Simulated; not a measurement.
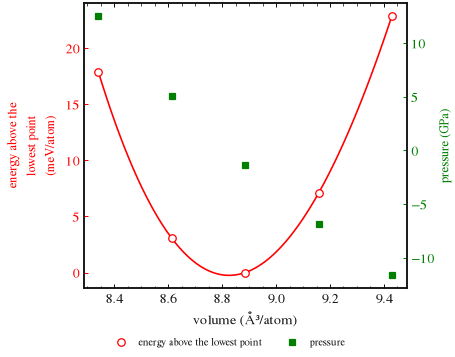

The picture above shows the energy above the lowest point and pressure against volume for PO₂, space group Fm-3m (No. 225) (one of a set of cubic test structures, which need not be the stable phase).

Method: equation of state of a cubic crystal from periodic Kohn-Sham density functional theory without spin, third-order Birch-Murnaghan fit to the free energies; pressure corrected for the finite basis (development build). Level: r2SCAN.

- structure type: fluorite
- atoms in cell: 3
- space group number: 225
- lattice centring: face-centred primitive
- k mesh: 12×12×12
- occupation method: Fermi–Dirac
- occupation width: 0.1 eV
- wave cutoff: 700 eV
- datasets: hard PAW
- density tolerance: 1e−09 eV
- bands: 13
- density cutoff ratio: 4
- search for lower states: default
- xc grid level: 2

> What equilibrium volume and bulk modulus follow from the curve?

A third-order Birch–Murnaghan fit gives V0 = 8.83 Å³/atom, B0 = 200 GPa and B′ = 3.8.

> What does the pressure do across the range?

It falls from 12.5 GPa at volume 8.3415 Å³/atom to −11.6 GPa at 9.4295 Å³/atom, and changes sign near 8.83 Å³/atom.

Limits of the calculation: cubic model structure, not the ambient form; modest k-mesh, values are not fully converged in k; pseudopotentials made with PBE, not this functional.

The computed values:

```csv
volume (Å³/atom),energy above the lowest point (meV/atom),pressure (GPa)
8.3415,17.9,12.5
8.6135,3.1,5.1
8.8855,0.0,-1.3
9.1575,7.1,-6.9
9.4295,22.9,-11.6
```
